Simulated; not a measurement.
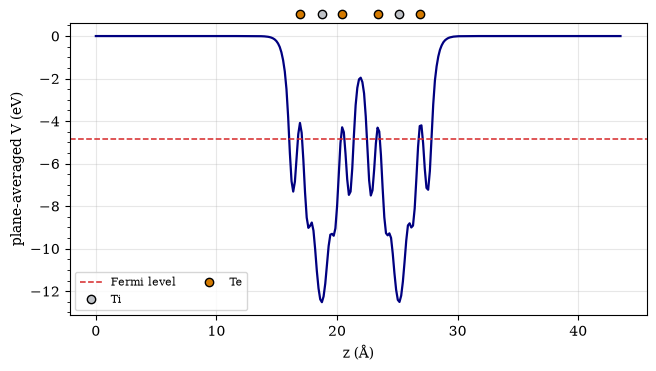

*TiTe2. Plane average of the electrostatic potential energy of an electron across the slab. Circles mark the heights of the atoms.*

A structure generated by program, which may or may not match a known phase; computed without spin polarisation.

The calculation used DFT PBE+D3(BJ), scalar-relativistic, plane waves, PAW.

```xyz
6
Lattice="3.6851 0.0000 0.0000 -1.8425 3.1914 0.0000 0.0000 0.0000 43.6411" Properties=species:S:1:pos:R:3 pbc="T T T"
Ti    0.0000    0.0000    8.7797
Ti    0.0000    0.0000   15.2203
Te    1.8425    1.0638   10.5136
Te    0.0000    2.1276    7.0131
Te    0.0000    2.1276   13.4864
Te    1.8425    1.0638   16.9868
```

Question: What is the work function?

Answer: The potential is flat in the vacuum, 4.82 eV above the Fermi level; this is the work function, the same on both faces.

Question: What are the slab's thickness and the vacuum gap?

Answer: The outermost nuclei are 10.0 Å apart, in 6 atomic planes; the rest of the cell's height, 33.7 Å, is vacuum.

Cost: a run of the PBE+D3(BJ) single point behind this (6 atoms in its input) took 50 s of wall time on 4 threads of Intel Xeon Platinum 8259CL (Skylake/Cascade Lake), with a peak memory of 1.5 GiB. The host was shared, and the program was a development build.
